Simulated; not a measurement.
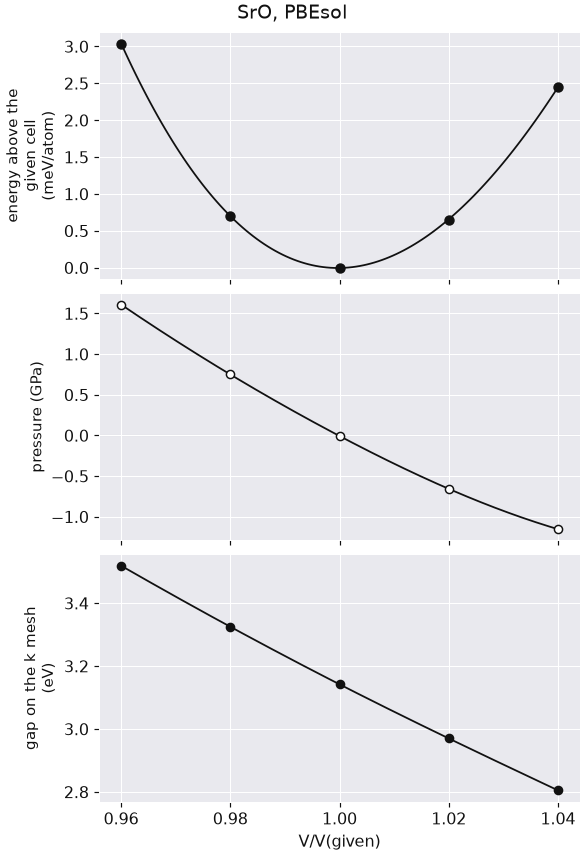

Computed with an electronic-structure code: plane-wave density functional theory, PAW datasets, Gaussian smearing 0.05 eV: equation of state, the given cell scaled in volume with shape and atoms relaxed at each volume (as far as symmetry leaves them free); third-order Birch-Murnaghan fit. Level: PBEsol, no spin polarisation.

```
     setting     value
     PAW set    soft_2
 wave cutoff    420 eV
      k mesh    8×8×10
symmetry use  detected
```

Cell as given: a = 4.392 Å, b = 4.392 Å, c = 3.411 Å, α = 90.00°, β = 90.00°, γ = 90.00°; 4 atoms.

Figure. Energy above the given cell, pressure and gap on the k mesh against V/V(given) for SrO, space group P4/nmm (No. 129) (cell built by us, not taken from a database).

V(given) is 16.45 Å³/atom.

A third-order Birch–Murnaghan fit gives V0 = 16.44 Å³/atom, B0 = 33.2 GPa. The energy above the given cell is 3.04 meV/atom at V/V(given) 0.96 and 2.45 meV/atom at 1.04; the lowest computed point is at V/V(given) 1.00 (0.00 meV/atom). The pressure falls from 1.610 GPa at V/V(given) 0.96 to −1.153 GPa at 1.04, and changes sign near 1.00. The gap on the k mesh stays open and runs from 3.519 eV at V/V(given) 0.96 to 2.805 eV at 1.04.

Wall time of the runs with 4 atoms in the input, where recorded: PBEsol single point, 14 s; PBEsol fixed-volume relaxation (4 runs), 15 to 16 s each. They ran on 4 threads (processor not recorded). The times give a sense of scale, and aren't a controlled comparison. The program was a development build.
